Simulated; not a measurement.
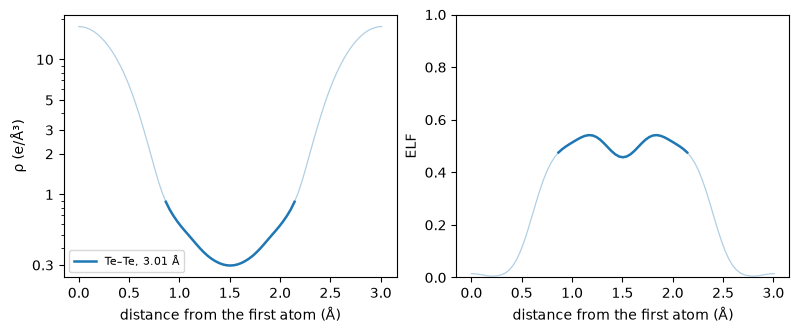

The picture shows: Te. Valence charge density (pseudo) and electron localisation function along straight lines between neighbouring atoms. Thin, pale parts lie inside the atomic spheres.

Space group Fd-3m; set up as Te, diamond; a generated structure, not necessarily the stable one; changed on purpose from its base cell (volume × 0.92); computed pressure about 3 GPa in this cell.

All numbers below come from DFT, r2SCAN, plane waves (500 eV) with PAW, scalar-relativistic.

The density is the valence pseudo-density of a PAW calculation; it isn't the true density close to the nuclei.

```cif
data_structure
_symmetry_space_group_name_H-M 'P 1'
_symmetry_Int_Tables_number 1
_cell_length_a 6.9489
_cell_length_b 6.9489
_cell_length_c 6.9489
_cell_angle_alpha 90.000
_cell_angle_beta 90.000
_cell_angle_gamma 90.000
_cell_volume 335.55
loop_
_atom_site_label
_atom_site_type_symbol
_atom_site_fract_x
_atom_site_fract_y
_atom_site_fract_z
_atom_site_occupancy
Te1 Te 0.75000 0.25000 0.25000 1
Te2 Te 0.25000 0.75000 0.25000 1
Te3 Te 0.25000 0.25000 0.75000 1
Te4 Te 0.75000 0.75000 0.75000 1
Te5 Te 0.50000 0.00000 0.00000 1
Te6 Te 0.00000 0.50000 0.00000 1
Te7 Te 0.00000 0.00000 0.50000 1
Te8 Te 0.50000 0.50000 0.50000 1
```

What can be read from the curves?

Te–Te (3.01 Å): the density is about 0.3 e/Å³ at the midpoint; the ELF is about 0.45 at the midpoint.

Cost: the r2SCAN equation of state behind this (2 atoms in its input) took 16 s on one thread of Intel Xeon Platinum 8259CL (Skylake/Cascade Lake). Launch command: `dft run input.yaml --threads 1 --pin off --max-ram 3584MiB --backend cpu --events-out ev --progress --plain --runs-dir out`. The host was shared, so the time is rough. The program was a development build.
